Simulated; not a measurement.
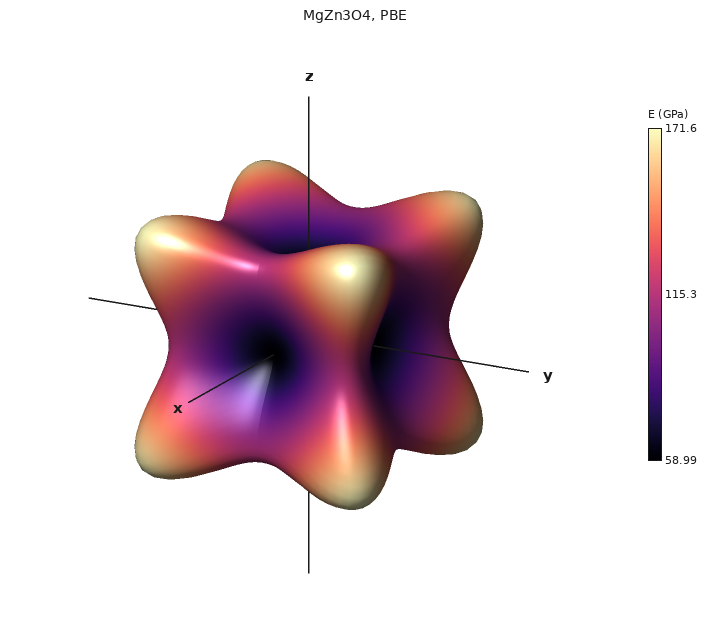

Young's modulus as a surface whose radius and colour give its value in each direction for MgZn₃O₄, space group P-43m (No. 215) (cell built by us, not taken from a database).

Over all directions E runs from 59 to 172 GPa, a ratio of 2.9, a strong anisotropy. E is 59 GPa along x, y and z alike, and 172 GPa along the body diagonal x + y + z. The Hill averages are K = 125 GPa and G = 42 GPa, Poisson's ratio 0.35; K/G = 2.96.

How it was computed, with an electronic-structure code: elastic stress-strain coefficients at zero temperature from small strains of the given cell, Voigt order xx yy zz yz xz xy, Cartesian axes of the cell vectors; plane waves with PAW datasets, Γ-centred k mesh. Level: PBE, no spin polarisation.

```
         setting    value
     wave cutoff   420 eV
          k mesh    6×6×6
     occupations    fixed
            ions  relaxed
strain amplitude    0.002
```

The given structure:
```yaml
crystal:
  lattice:
    - [4.61354, 0.00000, 0.00000]
    - [0.00000, 4.61354, 0.00000]
    - [0.00000, 0.00000, 4.61354]
  atoms:
    - { symbol: Mg, position: [0.50000, 0.50000, 0.50000] }
    - { symbol: Zn, position: [0.50000, 0.00000, 0.00000] }
    - { symbol: Zn, position: [0.00000, 0.00000, 0.50000] }
    - { symbol: Zn, position: [0.00000, 0.50000, 0.00000] }
    - { symbol: O, position: [0.25166, 0.74834, 0.25166] }
    - { symbol: O, position: [0.25166, 0.25166, 0.74834] }
    - { symbol: O, position: [0.74834, 0.74834, 0.74834] }
    - { symbol: O, position: [0.74834, 0.25166, 0.25166] }
```

Time and hardware: the PBE elastic-constant run behind this (8 atoms in its input) needed 16 min of wall time on one thread of Intel Xeon at 2.5 GHz (Skylake/Cascade Lake), with a peak memory of 0.66 GiB. The command was `dft run input.yaml --threads 1 --pin off --max-ram 2560MiB --backend cpu --events-out ev --progress --plain --runs-dir out`. The host was shared, so the time is rough. The program was a development build.
